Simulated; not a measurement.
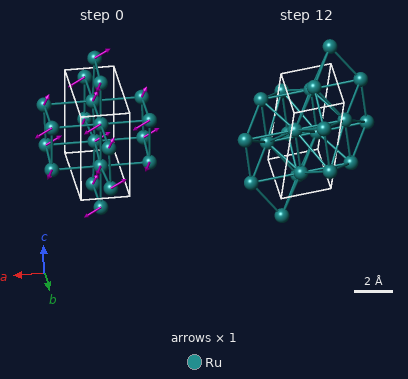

The structure of a crystal of Ru (a generated structure, set up in P1) (coarse preliminary run) before (left) and after (right) a relaxation, at one scale. The purple arrows give the displacements (the part carried along by the change of the cell is left out), at their true length.

A ball-and-stick model of the cell of the calculation, seen from a free direction.

Method: DFT PBE, scalar-relativistic, plane waves, PAW. Settings: plane-wave cutoff 420 eV; k-point mesh 8 × 4 × 4; occupations gaussian; smearing width 0.2 eV; no spin polarisation; cell and atoms relaxed; force threshold 0.025 eV/Å; at most 60 steps.

**Describe what moved and what it gained.**

The run was cut off at its time limit before the relaxation converged, so the last structure is only a point on the way. After 11 accepted moves (12 points after the start) the energy has fallen by 3.869 eV per cell of the calculation. The largest force component goes from 0.17 to 0.1 eV/Å. The pressure goes from −10.59 to −0.87 GPa. The line search rejected the trial step at point 10 of the run, counted from 0. The atom that moves furthest relative to the cell is a Ru atom (1.06 Å along [3 0 −1]). The volume changes by −16.3 %, with a 2.606 → 2.685 Å (+3.0 %), b 5.097 → 4.210 Å (−17.4 %), c 5.047 → 5.159 Å (+2.2 %), α 89.6° → 90.3°, β 89.9° → 105.7°, γ 90.5° → 90.1°. Some distances before and after: Ru–Ru 4.351 → 2.968 Å, Ru–Ru 4.326 → 3.028 Å, Ru–Ru 3.578 → 2.503 Å, Ru–Ru 3.648 → 2.682 Å. New near contacts form, among them: Ru–Ru (3.55 → 2.93 Å), Ru–Ru (3.56 → 2.69 Å), Ru–Ru (3.57 → 2.68 Å), Ru–Ru (3.58 → 2.50 Å). Among the angles between lasting bonds that change: Ru–Ru–Ru 179.7° → 103.1°, Ru–Ru–Ru 173.8° → 103.1°, Ru–Ru–Ru 90.5° → 55.3°. The space group (tolerance 0.01 Å) goes from P1 (No. 1) to P-1 (No. 2). The run took 7.9 min on 1 thread of Intel(R) Xeon(R) Processor @ 2.50GHz (Skylake/Cascade Lake), on a shared host, peak memory 0.43 GiB.
